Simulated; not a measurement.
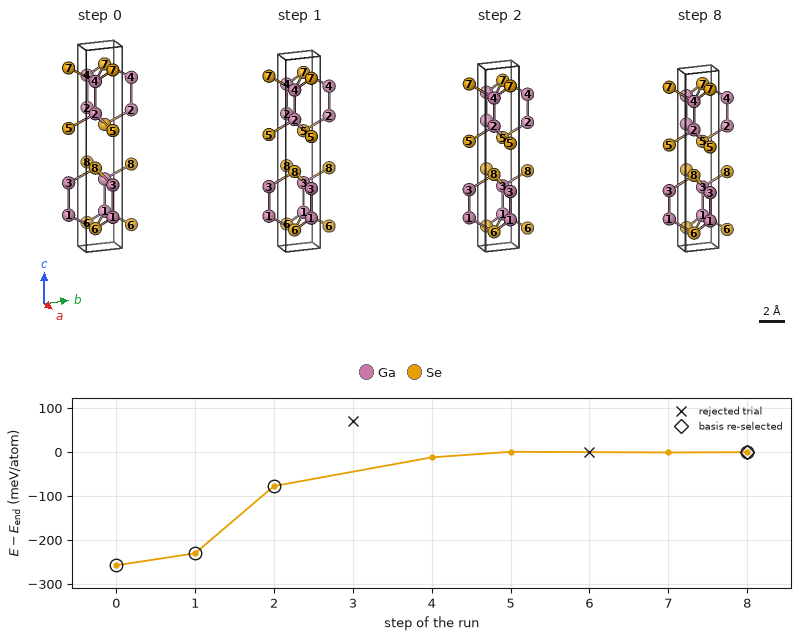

Frames of a relaxation of solid GaSe (a generated structure, set up in P6_3/mmc), marked on the history of the run. Style: ball-and-stick. Shown: the cell of the calculation, reduced to other axes, slightly off an axis. Lengths and directions refer to the drawn axes.

The start is a swapped structure.

The calculation used DFT, PAW plane waves, r2SCAN. Set-up: plane-wave cutoff 500 eV; k-point mesh 12 × 12 × 2; occupations fermi dirac; smearing width 0.1 eV; no spin polarisation; cell and atoms relaxed; at most 40 steps.

### What happens along the run?

The largest moves relative to the cell, 0.19 Å, are those of Se5, Se6, Se7 and Se8. Se5 goes along −c. Ga stays in place. Cell: a = b 3.786 → 3.490 Å (−7.8 %), c 16.367 → 14.394 Å (−12.1 %). Volume −25.3 %. Among the contacts that change: Se5–Se8 3.936 → 3.217 Å, Ga1–Ga3 2.619 → 2.296 Å, Ga1–Se6 2.468 → 2.343 Å. Among the angles between lasting bonds that change: Ga1–Se6–Ga1 100.2° → 96.3°, Se6–Ga1–Se6 100.2° → 96.3°, Ga3–Ga1–Se6 117.7° → 120.7°. The space group stays P6_3/mmc (No. 194). Over 5 accepted moves (8 points after the start) the energy rises by 257 meV per atom. With the target pressure of 20 GPa, the enthalpy E + pV changes by −543 meV per atom. The largest force component goes from 0.9 to 0.0066 eV/Å. The pressure goes from −1.26 to 19.99 GPa. The line search rejected the trial steps at points 3, 6 of the run, counted from 0. The SCF was repeated once at an unchanged geometry on a basis and grid sized afresh for the cell, which shifted the energy by 0.6 meV per atom at most. The run took 11 min on 2 threads of Arm Neoverse N1, with other jobs on the host, peak memory 1.2 GiB. Energy changes below include the shifts from bases selected anew. From step 0 to 1: Ga atoms move most (0.05 Å), volume −12.7 %, energy +27.3 meV per atom. From step 1 to 2: Se atoms move most (0.08 Å), volume −10.9 %, energy +153 meV per atom. From step 2 to 8: Se atoms move most (0.08 Å), volume −3.9 %, energy +77.1 meV per atom.
